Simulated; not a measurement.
# PtSe: a changed input and its effect

System: PtSe (F-43m, 2 atoms in the cell).
Method of the first run: DFT PBE+U+J, scalar-relativistic, plane waves, PAW, U = 7 eV, J = 0.9 eV on Pt atom 1 d, spin-polarised.

The structure was built on a prototype by a generator; it need not be a known phase. Text and figures count atoms from 1; the logs count them from 0 in places.

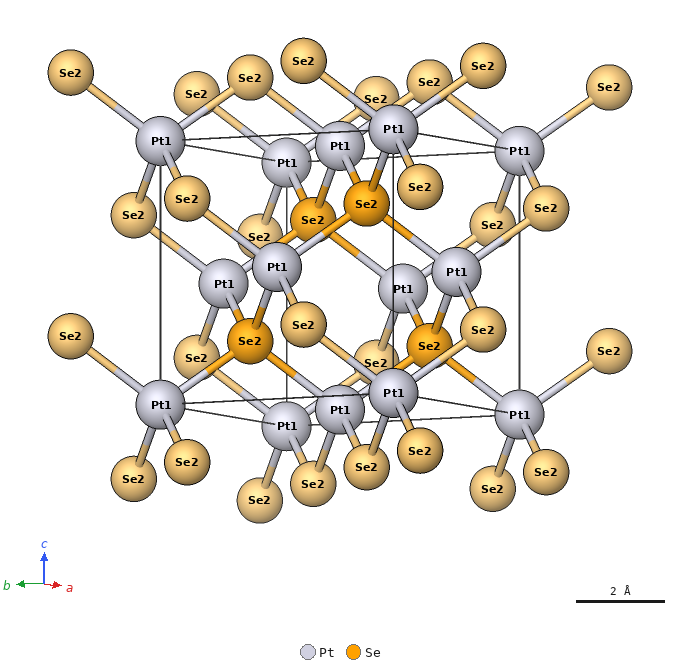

The structure (ball-and-stick view of the cell 4 times as large as that of the calculation, set on its symmetry axes, seen at an oblique angle; neighbours outside the cell are drawn fainter; atoms are numbered from 1 in the order of the input). An atom can appear more than once, as a periodic image. Near neighbours in the periodic cell (some may lie outside the picture): Pt has 4 Se at 2.63 Å; Se has 4 Pt at 2.63 Å.

**Input, the first run**
```yaml
crystal:
  lattice:
    - [0.0, 3.03744723, 3.03744723]
    - [3.03744723, 0.0, 3.03744723]
    - [3.03744723, 3.03744723, 0.0]
  atoms:
    - { symbol: Pt, position: [0.0, 0.0, 0.0], spin: 2.0 }
    - { symbol: Se, position: [0.25, 0.25, 0.25] }
basis:
  ecutwfc: 420
  ecutrho_ratio: 4
kpoints:
  mp_grid: { grid: [5, 5, 5] }
hamiltonian:
  xc: pbe
  hubbard:
    sites:
      - { site: 0, l: d, u: 7.0, j: 0.9, starting_ns: [{ spin: up, occupation_matrix: s0up }, { spin: down, occupation_matrix: s0down }] }
    occupation_matrices:
      s0up:
        matrix:
          - [0.97, 0.0, 0.0, 0.0, 0.0]
          - [0.0, 0.97, 0.0, 0.0, 0.0]
          - [0.0, 0.0, 0.97, 0.0, 0.0]
          - [0.0, 0.0, 0.0, 0.97, 0.0]
          - [0.0, 0.0, 0.0, 0.0, 0.97]
      s0down:
        matrix:
          - [0.97, 0.0, 0.0, 0.0, 0.0]
          - [0.0, 0.02, 0.0, 0.0, 0.0]
          - [0.0, 0.0, 0.97, 0.0, 0.0]
          - [0.0, 0.0, 0.0, 0.02, 0.0]
          - [0.0, 0.0, 0.0, 0.0, 0.97]
    ns_hold: until_converged
scf:
  occupations: { method: gaussian, width: 0.05 }
  lower_state_search: "off"
  max_iter: 150
output:
  forces: true
  stress: true
  eigenvalues: true
  populations: true
  hubbard: { sites: [{ site: 0, l: d }] }
  write_density: true
  write_potential: true
  elf: true
  volumetric_format: npy
magnetization:
  spin_polarized: true
```

Command:
```bash
dft run input.yaml --threads 2 --pin off --max-ram 3072MiB --backend cpu --events-out ev --progress --plain --runs-dir out
```

Hardware: 2 threads of Intel Xeon (Sapphire Rapids), 16 GiB of memory available, shared host.

**Output, shortened to warnings, some set-up lines, iterations and results (the first run)**
```
Warning: crystal.symmetry: narrowed to the stabiliser of the occupation matrices — unitary ops 24 → 4; lowered by the specified shell (site 0, l: d); largest admitted image defect 4.4e-16, smallest excluded 7.1e-1 — at a splitting's scale: the group the occupation matrices' own texture admits
WARN: hamiltonian.hubbard: on 1 of 2 specified blocks the occupation matrix of this SCF's result fails the test of the specified filling. At site 0 ↓ (sites count from 0 in the list of atoms of the cell that this SCF solves) the least filled combination of the orbitals specified full has occupation 0.921, and the fullest combination of the orbitals specified empty has occupation 0.985; the …
Basis set: ecut = 420 eV, 1067 PW (Γ), exchange–correlation on 60×60×60 points (8 copies of the dense FFT grid, shifted against one another)
Symmetry: 4 space group operations
k-points: 27 of 125 (time reversal used)
Initial density: superposition of atomic densities (chi_scale 0.1, normalization cell)
[...]
SCF iter   1: F=—  HF=-17988.210558 eV  |F-HF|=—  |Δ(HF+E_count)|=         —  Δρ=6.58e-2 (↑4.44e-2 ↓6.58e-2)  dr2=3.99e0  dr2_m=7.43e-1  M=2.013 μB ∫|m|=2.015 μB  β_m=0.30  …
SCF iter   2: F=—  HF=-17987.298081 eV  |F-HF|=—  |Δ(HF+E_count)|=   9.12e-1  Δρ=4.44e-2 (↑1.66e-2 ↓4.44e-2)  dr2=2.71e-1  dr2_m=3.63e-1  M=1.948 μB ∫|m|=1.953 μB  β_m=0.30  …
SCF iter   3: F=—  HF=-17987.343321 eV  |F-HF|=—  |Δ(HF+E_count)|=   4.52e-2  Δρ=3.03e-2 (↑1.17e-2 ↓3.03e-2)  dr2=9.40e-2  dr2_m=1.90e-1  M=1.906 μB ∫|m|=1.912 μB  β_m=0.30  …
SCF iter   4: F=—  HF=-17987.373284 eV  |F-HF|=—  |Δ(HF+E_count)|=   3.00e-2  Δρ=1.55e-2 (↑1.37e-2 ↓1.55e-2)  dr2=9.27e-3  dr2_m=1.07e-1  M=1.938 μB ∫|m|=1.945 μB  β_m=1.00  …
SCF iter   5: F=—  HF=-17987.428052 eV  |F-HF|=—  |Δ(HF+E_count)|=   5.48e-2  Δρ=1.61e-3 (↑1.34e-3 ↓1.61e-3)  dr2=5.24e-4  dr2_m=8.97e-4  M=1.958 μB ∫|m|=1.967 μB  β_m=1.00  …
[... 25 lines ...]
SCF iter  31: F=—  HF=-17989.060360 eV  |F-HF|=—  |Δ(HF+E_count)|=   1.98e-5  Δρ=4.94e-5 (↑2.80e-5 ↓4.94e-5)  dr2=1.10e-6  dr2_m=5.03e-7  M=1.025 μB ∫|m|=1.046 μB  β_m=0.82  …
SCF iter  32: F=-17989.060361 eV  HF=-17989.060361 eV  |F-HF|=2.36e-8  |Δ(HF+E_count)|=   1.70e-6  Δρ=6.67e-6 (↑5.40e-6 ↓6.67e-6)  dr2=7.81e-9  dr2_m=1.63e-8  M=1.024 μB …
SCF iter  33: F=-17989.060361 eV  HF=-17989.060361 eV  |F-HF|=1.15e-9  |Δ(HF+E_count)|=   3.84e-8  Δρ=2.28e-6 (↑1.29e-6 ↓2.28e-6)  dr2=1.28e-9  dr2_m=1.43e-9  M=1.024 μB …
SCF iter  34: F=-17989.060361 eV  HF=-17989.060361 eV  |F-HF|=4.37e-10  |Δ(HF+E_count)|=   2.87e-9  Δρ=9.04e-7 (↑9.04e-7 ↓8.06e-7)  dr2=1.16e-10  dr2_m=3.48e-10  M=1.024 μB …
SCF 1 converged in 34 iterations: F = -17989.060361 eV  dr2 = 1.16e-10
SCF converged after 34 iterations
Magnetization: 1.0239 μB (17.5119 up, 16.4881 down)
Absolute magnetization: 1.0326 μB (∫|ρ↑−ρ↓|, with the PAW one-centre terms)
Spin contamination: 0.0681 ħ² per cell (⟨S²⟩ above its minimum at these occupations)
Per-site moments (μB) at R_I (Å): [(0.7252868178403065, 1.0850839163318036), (0.0818268306617885, 1.0850839163318036)]
Free energy (F): -17989.060361 eV
Harris-Foulkes:  -17989.060361 eV  (|F-HF|=4.37e-10)
Internal energy: -17989.057882 eV  (E = F + TS)
E sigma→0 (E₀):  -17989.059122 eV
Entropy (-TS):   -0.002479 eV (-1.239 meV/atom)
Fermi energy:    7.711810 eV
--- Per-component energies (eV) ---
  E_band       = -790.230431
  E_kinetic    = 752.564157
  E_local      = -5187.603933  (includes V_loc(G=0)·N_el)
  E_nonlocal   = -391.168372
  E_hartree    = 2264.898555
  E_xc         = -362.071404
  E_vxc        = -395.622934  (∫ρ·V_xc dr)
  E_hubbard    = 1.517617  (on-site DFT+U / exact-exchange correction)
  E_vhub       = -24.163087  (the Hubbard potential's part of the band-sum identity)
  E_paw        = -11368.097823  (= ΣΔE_a)
  E_vpaw       = -74.033248  (= ΣTr[D̂ρ^β])
  E_aug_tail   = -0.000377  (compensation charges beyond the density's cutoff)
  E_ewald      = -3699.096300
  E_smearing   = -0.002479  (= −TS)
  E_closure    = 0.000000  (closes the sum)
  Σ components = -17989.060361   (vs F -17989.060361, Δ=0.00e0)
--- DFT+U+J on-site energies (Liechtenstein; fll double counting; per corrected site; eV) ---
  site 0 (l=d): U=7.0000  J=0.9000  Tr N=8.9175  E_int=234.612747  E_dc=233.095129  E_U=1.517617
--- Specified on-site occupations, and those of the state reported ---
  electrons in the specified blocks: 7.8000 specified, 8.9175 found
  site 0 (l=d) ↓: largest change of an orbital's occupation 0.9654; electrons 2.9500 specified, 4.0646 found; spectral distance 0.9317
  site 0 (l=d) ↑: largest change of an orbital's occupation 0.0201; electrons 4.8500 specified, 4.8529 found; spectral distance 0.0377
--- Forces (eV/Å), atoms counted from 1 ---
  atom   1  Pt     0.00000000     0.00000000     0.00000000
  atom   2  Se     0.00000000     0.00000000     0.00000000
  max |Σ_I F_I| component: 0.00e0 eV/Å
--- Stress (GPa, compression-positive) ---
       -4.529257       0.000000       0.000000
        0.000000      -7.617468       0.000000
        0.000000       0.000000      -4.529258
  P = ⅓ Tr σ = -5.5587 GPa (-55.587 kbar)
Occupation matrices written to [file]
--- Löwdin populations: 2 sites ---
  site symbol       q [e]    m [muB]
     0     Pt     17.6304     0.8169
     1     Se     16.2243     0.1893
  spilling = 0.004274 (of n_electrons = 34.000000)
--- Occupation matrices: 1 shell (run DFT+U table (all-electron-ortho-atomic); ε = 1.03e-3) ---
[...]
```

The input of the second run differs as follows (lines with − go, lines with + come):
```diff
-          - [0.0, 0.0, 0.97, 0.0, 0.0]
-          - [0.0, 0.0, 0.0, 0.02, 0.0]
+          - [0.0, 0.0, 0.02, 0.0, 0.0]
+          - [0.0, 0.0, 0.0, 0.97, 0.0]
-    ns_hold: until_converged
+    ns_hold: { iters: 10 }
```

Predict how the results change.

The second run ends 24.1 meV per atom lower: the change has altered the solution reached or how tightly it is converged. The net moment of the cell goes from 1.02 to 0.18 μB. The pressure goes from −5.56 to −10.19 GPa. The irreducible k-points go from 27 to 18.

**Output, shortened to warnings, some set-up lines, iterations and results (the second run)**
```
Warning: crystal.symmetry: narrowed to the stabiliser of the occupation matrices — unitary ops 24 → 8; lowered by the specified shell (site 0, l: d); largest admitted image defect 8.9e-16, smallest excluded 9.5e-1 — at a splitting's scale: the group the occupation matrices' own texture admits
WARN: hamiltonian.hubbard: on 1 of 2 specified blocks the occupation matrix of this SCF's result fails the test of the specified filling. At site 0 ↓ (sites count from 0 in the list of atoms of the cell that this SCF solves) the least filled combination of the orbitals specified full has occupation 0.877, and the fullest combination of the orbitals specified empty has occupation 0.877; the …
Basis set: ecut = 420 eV, 1067 PW (Γ), exchange–correlation on 60×60×60 points (8 copies of the dense FFT grid, shifted against one another)
Symmetry: 8 space group operations
k-points: 18 of 125 (time reversal used)
Initial density: superposition of atomic densities (chi_scale 0.1, normalization cell)
[...]
SCF iter   1: F=—  HF=-17988.668206 eV  |F-HF|=—  |Δ(HF+E_count)|=         —  Δρ=6.30e-2 (↑4.45e-2 ↓6.30e-2)  dr2=3.65e0  dr2_m=7.32e-1  M=2.000 μB ∫|m|=2.003 μB  β_m=0.30  …
SCF iter   2: F=—  HF=-17987.855183 eV  |F-HF|=—  |Δ(HF+E_count)|=   8.13e-1  Δρ=4.35e-2 (↑1.70e-2 ↓4.35e-2)  dr2=2.53e-1  dr2_m=3.64e-1  M=1.968 μB ∫|m|=1.975 μB  β_m=0.30  …
SCF iter   3: F=—  HF=-17987.896536 eV  |F-HF|=—  |Δ(HF+E_count)|=   4.14e-2  Δρ=3.00e-2 (↑1.21e-2 ↓3.00e-2)  dr2=9.46e-2  dr2_m=1.91e-1  M=1.964 μB ∫|m|=1.973 μB  β_m=0.30  …
SCF iter   4: F=—  HF=-17987.921933 eV  |F-HF|=—  |Δ(HF+E_count)|=   2.54e-2  Δρ=1.46e-2 (↑1.40e-2 ↓1.46e-2)  dr2=1.56e-3  dr2_m=1.05e-1  M=1.959 μB ∫|m|=1.970 μB  β_m=0.30  …
SCF iter   5: F=—  HF=-17987.946310 eV  |F-HF|=—  |Δ(HF+E_count)|=   2.44e-2  Δρ=1.06e-2 (↑1.02e-2 ↓1.06e-2)  dr2=6.10e-4  dr2_m=5.53e-2  M=1.972 μB ∫|m|=1.984 μB  β_m=1.00  …
[... 44 lines ...]
SCF iter  50: F=—  HF=-17989.108525 eV  |F-HF|=—  |Δ(HF+E_count)|=   1.29e-7  Δρ=2.82e-6 (↑2.23e-6 ↓2.82e-6)  dr2=1.20e-8  dr2_m=9.02e-10  M=0.177 μB ∫|m|=0.180 μB  …
SCF iter  51: F=—  HF=-17989.108525 eV  |F-HF|=—  |Δ(HF+E_count)|=   1.52e-9  Δρ=3.54e-7 (↑3.54e-7 ↓2.41e-7)  dr2=7.10e-11  dr2_m=3.48e-11  M=0.177 μB ∫|m|=0.180 μB  …
SCF iter  52: F=-17989.108525 eV  HF=-17989.108525 eV  |F-HF|=3.64e-12  |Δ(HF+E_count)|=  8.00e-11  Δρ=3.32e-8 (↑2.82e-8 ↓3.32e-8)  dr2=1.30e-12  dr2_m=2.59e-13  M=0.177 μB …
SCF iter  53: F=-17989.108525 eV  HF=-17989.108525 eV  |F-HF|=7.28e-12  |Δ(HF+E_count)|=    0.00e0  Δρ=3.13e-8 (↑2.69e-8 ↓3.13e-8)  dr2=1.15e-12  dr2_m=2.43e-13  M=0.177 μB …
SCF 1 converged in 53 iterations: F = -17989.108525 eV  dr2 = 1.15e-12
SCF converged after 53 iterations
Magnetization: 0.1773 μB (17.0886 up, 16.9114 down)
Absolute magnetization: 0.1774 μB (∫|ρ↑−ρ↓|, with the PAW one-centre terms)
Spin contamination: 0.0003 ħ² per cell (⟨S²⟩ above its minimum at these occupations)
Per-site moments (μB) at R_I (Å): [(0.0869141465840437, 1.0850839163318036), (0.045372748208536255, 1.0850839163318036)]
Free energy (F): -17989.108525 eV
Harris-Foulkes:  -17989.108525 eV  (|F-HF|=7.28e-12)
Internal energy: -17989.104379 eV  (E = F + TS)
E sigma→0 (E₀):  -17989.106452 eV
Entropy (-TS):   -0.004146 eV (-2.073 meV/atom)
Fermi energy:    7.588996 eV
--- Per-component energies (eV) ---
  E_band       = -787.828248
  E_kinetic    = 753.244934
  E_local      = -5192.759222  (includes V_loc(G=0)·N_el)
  E_nonlocal   = -390.119511
  E_hartree    = 2268.282730
  E_xc         = -361.855469
  E_vxc        = -395.374573  (∫ρ·V_xc dr)
  E_hubbard    = 2.112308  (on-site DFT+U / exact-exchange correction)
  E_vhub       = -23.925700  (the Hubbard potential's part of the band-sum identity)
  E_paw        = -11368.913473  (= ΣΔE_a)
  E_vpaw       = -75.459187  (= ΣTr[D̂ρ^β])
  E_aug_tail   = -0.000377  (compensation charges beyond the density's cutoff)
  E_ewald      = -3699.096300
  E_smearing   = -0.004146  (= −TS)
  E_closure    = -0.000000  (closes the sum)
  Σ components = -17989.108525   (vs F -17989.108525, Δ=0.00e0)
--- DFT+U+J on-site energies (Liechtenstein; fll double counting; per corrected site; eV) ---
  site 0 (l=d): U=7.0000  J=0.9000  Tr N=9.2296  E_int=252.943832  E_dc=250.831524  E_U=2.112308
--- Specified on-site occupations, and those of the state reported ---
  electrons in the specified blocks: 7.8000 specified, 9.2296 found
  site 0 (l=d) ↓: largest change of an orbital's occupation 0.8568; electrons 2.9500 specified, 4.5747 found; spectral distance 1.2153
  site 0 (l=d) ↑: largest change of an orbital's occupation 0.0693; electrons 4.8500 specified, 4.6550 found; spectral distance 0.1203
--- Forces (eV/Å), atoms counted from 1 ---
  atom   1  Pt    -0.00000000     0.00000000     0.00000000
  atom   2  Se    -0.00000000     0.00000000     0.00000000
  max |Σ_I F_I| component: 5.90e-17 eV/Å
--- Stress (GPa, compression-positive) ---
      -10.187002      -0.000000       0.000000
       -0.000000     -10.187002      -0.000000
        0.000000      -0.000000     -10.186999
  P = ⅓ Tr σ = -10.1870 GPa (-101.870 kbar)
Occupation matrices written to [file]
--- Löwdin populations: 2 sites ---
  site symbol       q [e]    m [muB]
     0     Pt     17.8863     0.0921
     1     Se     15.9717     0.0822
  spilling = 0.004176 (of n_electrons = 34.000000)
[...]
```

**The two runs side by side**

| quantity | the first run | the second run |
| --- | --- | --- |
| outcome | converged | converged |
| free energy per atom (eV) | −8994.5302 | −8994.5543 |
| energy per atom, smearing taken to zero (eV) | −8994.5296 | −8994.5532 |
| gap on the mesh (eV) | 0.00 | 0.00 |
| net moment of the cell (μB) | 1.02 | 0.18 |
| absolute moment of the cell (μB) | 1.03 | 0.18 |
| pressure (GPa) | −5.56 | −10.19 |
| largest force (eV/Å) | 0.000 | 0.000 |
| irreducible k-points | 27 | 18 |
| plane waves at Γ | 1067 | 1067 |
| wall time (shared host) | 10 s | 13 s |

For both runs: Warnings: the typed occupations were not kept; the occupation matrices lower the symmetry. Spin–orbit coupling is left out, which matters for Pt. For the first run: The cell is under a tension of 5.6 GPa at this level, so it is not at its volume of zero pressure. For the second run: The cell is under a tension of 10.2 GPa at this level, so it is not at its volume of zero pressure.
